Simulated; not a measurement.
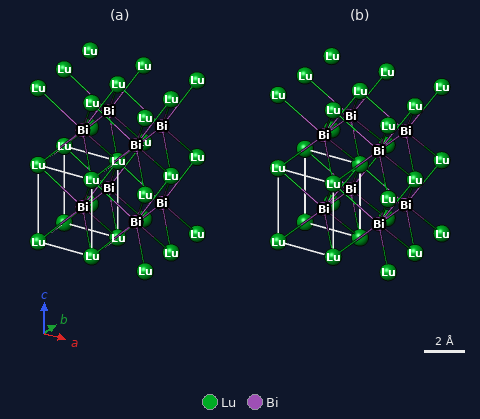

The structure of crystalline LuBi (built on the WC type) before (left) and after (right) a relaxation, at one scale.

Style: ball-and-stick. Shown: the cell of the calculation, repeated 2 × 2 × 2 with one cell outlined, slightly off an axis.

Level of theory: DFT PBEsol, scalar-relativistic, plane waves, PAW.

Input
```yaml
crystal:
  lattice:
    - [4.1153776359, 0.0, 0.0]
    - [-2.0576888179, 3.5640215788, 0.0]
    - [0.0, 0.0, 4.0164046798]
  atoms:
    - { symbol: Lu, position: [0.0, 0.0, 0.0] }
    - { symbol: Bi, position: [0.6666666667, 0.3333333333, 0.5] }
basis:
  ecutwfc: 420
  ecutrho_ratio: 4
kpoints:
  mp_grid: { grid: [10, 10, 8] }
hamiltonian:
  xc: pbesol
scf:
  occupations: { method: gaussian, width: 0.05 }
output:
  forces: true
  stress: true
  eigenvalues: true
relax:
  f_tol: 0.01
  max_steps: 60
  cell: { stress_tol: 0.15 }
```

Describe what moved and what it gained.

Answer. The atoms keep their places relative to the cell (all moves are under 0.005 Å). The volume changes by +1.3 %, with a = b 4.115 → 4.236 Å (+2.9 %), c 4.016 → 3.840 Å (−4.4 %). Among the angles between lasting bonds that change: Bi2–Lu1–Bi2 80.4° → 76.3°, Lu1–Bi2–Lu1 80.4° → 76.3°, Bi2–Lu1–Bi2 82.8° → 85.9°. The space group stays P-6m2 (No. 187). After 1 accepted move (2 points after the start) the energy has fallen by 17.6 meV per atom. All forces vanish by symmetry, so only the cell relaxes. Pressure: 0.08 GPa at the start and 0.10 GPa at the end. The SCF was repeated once at an unchanged geometry on a basis and grid sized afresh for the cell, which shifted the energy by 0.1 meV per atom at most. The run took roughly 70 core-seconds on a shared host.
